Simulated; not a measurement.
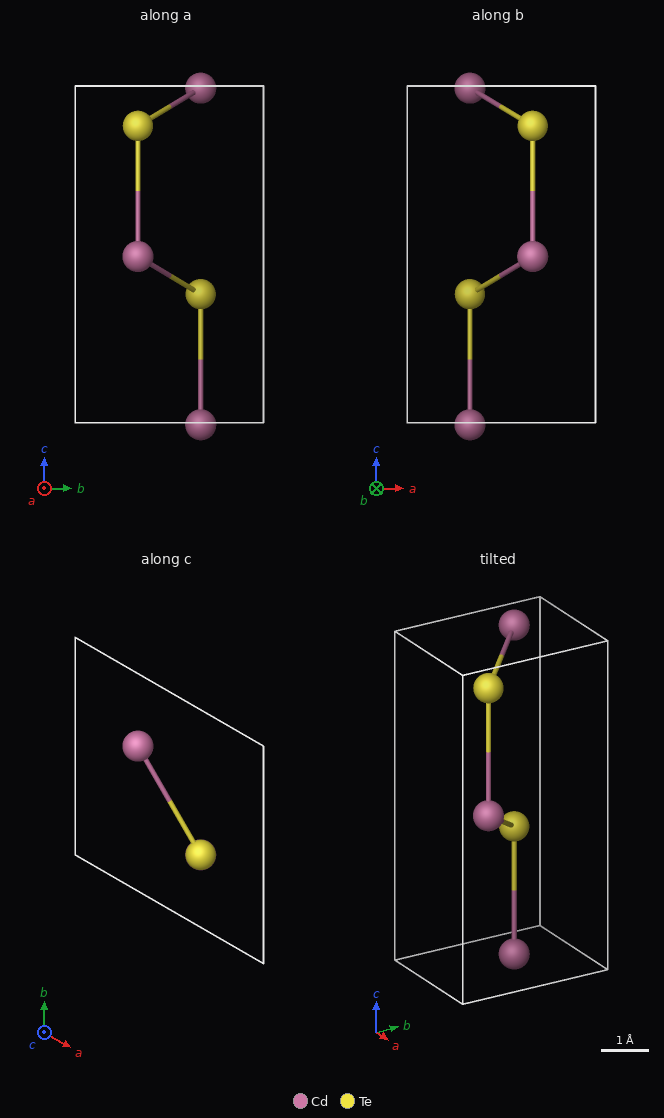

This ball-and-stick model is shown along the a axis, along the b axis, along the c axis and slightly off an axis. The conventional unit cell is outlined; an atom on or near a face, edge or corner is repeated at each equivalent position.

Lattice parameters: a = 4.634 Å, b = 4.634 Å, c = 7.172 Å, α = 90.00°, β = 90.00°, γ = 120.00°. Put a along x and b in the xy plane.

Q: From the views, write a POSCAR file, with free fractional coordinates to two decimals.

A:
```
Cd Te
1.0
     4.634    0.000    0.000
    -2.317    4.013    0.000
     0.000    0.000    7.172
Cd Te
2 2
Direct
  0.3333 0.6667 0.99
  0.6667 0.3333 0.49
  0.3333 0.6667 0.38
  0.6667 0.3333 0.88
```

The structure was taken from a structure type filled with these elements by a generator (whether the compound takes this form wasn't checked). The cell was then strained or its atoms displaced on purpose. A calculation with the program used it as input.

Cost: the PBE single point behind this (4 atoms in its input) needed 2.9 s of wall time on 4 threads (processor not recorded). The command was `dft run input.yaml --threads 4 --pin off --max-ram 3686MiB --backend cpu --events-out ev --progress --plain --runs-dir out`. The program was a development build.
